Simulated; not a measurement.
Si (Pm-3n, No. 223): the end point of a relaxation with DFT, r2SCAN, plane waves (500 eV) with PAW, scalar-relativistic; the starting structure was generated, so it need not be a known form of this composition.

```cif
data_structure
_symmetry_space_group_name_H-M 'P 1'
_symmetry_Int_Tables_number 1
_cell_length_a 4.8437
_cell_length_b 4.8437
_cell_length_c 4.8437
_cell_angle_alpha 90.000
_cell_angle_beta 90.000
_cell_angle_gamma 90.000
_cell_volume 113.64
loop_
_atom_site_label
_atom_site_type_symbol
_atom_site_fract_x
_atom_site_fract_y
_atom_site_fract_z
_atom_site_occupancy
Si1 Si 0.00000 0.00000 0.00000 1
Si2 Si 0.50000 0.50000 0.50000 1
Si3 Si 0.25000 0.00000 0.50000 1
Si4 Si 0.75000 0.00000 0.50000 1
Si5 Si 0.50000 0.25000 0.00000 1
Si6 Si 0.50000 0.75000 0.00000 1
Si7 Si 0.00000 0.50000 0.25000 1
Si8 Si 0.00000 0.50000 0.75000 1
```

Question: What will a Z-contrast image along [111] show? Simulation: incoherent imaging, intensity Z^1.7 per atom, probe width 0.60 Å, thin sample. The probe carries 25 % of its weight in a tail 2.5 times as wide. Shot noise and a slight drift were added.

Answer: The columns repeat on a hexagonal net with a repeat of 3.95 Å (plane group p6mm). The brightest columns hold 2 Si per repeat; in falling brightness follow 1 Si (about 50 %). Brightness is counted from the darkest point of the image. The shortest distance between visible columns is 0.99 Å in projection (between Si columns). Along the beam the structure repeats every 8.39 Å (by the cell; the image doesn't show it).

| column | atoms along the beam per repeat | peak brightness |
| --- | --- | --- |
| Si | 2 Si | 100 % |
| Si | 1 Si | 50 % |

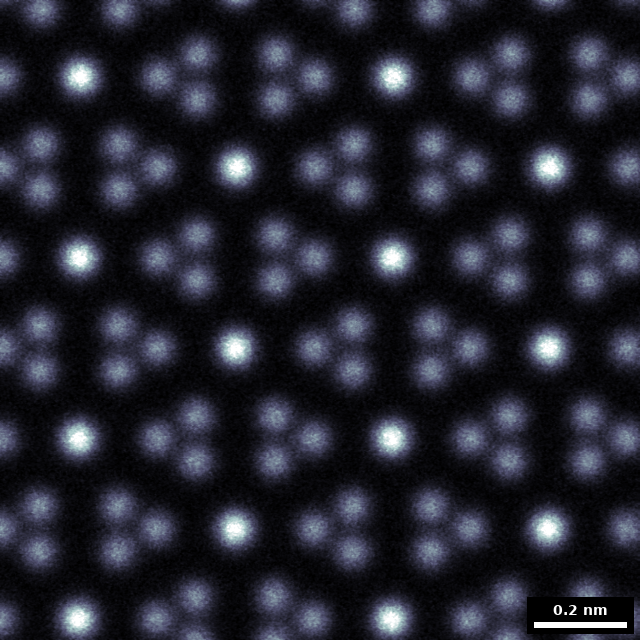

The simulated image.

Run time: the r2SCAN relaxation behind this (8 atoms in its input) took 19 s (wall time) on 2 threads (processor not recorded). The program was a development build.
